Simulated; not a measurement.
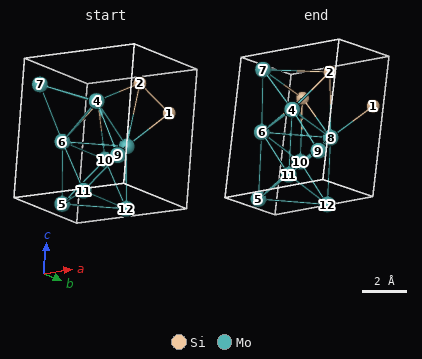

The structure of an amorphous cell of composition SiMo3 (coarse preliminary run) before (left) and after (right) a relaxation, at one scale.

Style: ball-and-stick. Shown: the cell of the calculation, from a free direction.

Case: atoms packed at random at 1.25 times the crystal's volume.

The calculation used DFT PBE, scalar-relativistic, plane waves, PAW. Set-up: plane-wave cutoff 420 eV; k-point mesh 2 × 2 × 2; occupations gaussian; smearing width 0.1 eV; mesh shifted by (0.5, 0.5, 0.5); no spin polarisation; cell and atoms relaxed; force threshold 0.04 eV/Å; at most 70 steps.

**What changed between the two?**

After 13 accepted moves (14 points after the start) the energy has fallen by 691 meV per atom. Largest force component: 2.6 eV/Å at the start, 0.017 eV/Å at the end. Pressure: −25.05 GPa at the start and 0.00 GPa at the end. The SCF was repeated once at an unchanged geometry on a basis and grid sized afresh for the cell, which shifted the energy by 0.5 meV per atom at most. The largest move relative to the cell is that of a Mo atom, 0.76 Å along [1 0 1]. By element the largest moves are Mo 0.76 Å, Si 0.69 Å. The drawn cell changes as follows: a 5.711 → 5.253 Å (−8.0 %), b 5.900 → 5.238 Å (−11.2 %), c 6.601 → 6.710 Å (+1.6 %), α 88.7° → 83.4°, β 85.2° → 82.3°, γ 88.1° → 94.4°; the volume changes by −18.3 %. Near-neighbour distances that change, for instance: Mo–Si 4.233 → 2.590 Å, Mo–Si 4.615 → 3.131 Å, Si–Si 4.280 → 2.945 Å, Mo–Mo 3.056 → 4.334 Å. New near contacts form, among them: Mo–Mo (3.58 → 2.72 Å), Mo–Mo (3.59 → 2.72 Å), Mo–Mo (3.74 → 3.08 Å), Mo–Mo (3.75 → 3.08 Å). Near contacts open, among them: Mo–Mo (3.03 → 4.18 Å), Mo–Mo (3.06 → 4.33 Å), Si–Si (2.19 → 3.12 Å).

Limits of the set-up: the periodic images lie only 5.7 Å apart, so the values are limited by the cell's size.

Cost: the PBE cell relaxation behind this (12 atoms in its input) took 2.1 min of wall time on 2 threads of Intel Xeon at 2.5 GHz (Skylake/Cascade Lake), with a peak memory of 0.53 GiB. Command: `dft run input.yaml --threads 2 --pin off --max-ram 5120MiB --backend cpu --events-out ev --progress --plain --runs-dir out`. The host was shared, and the program was a development build.
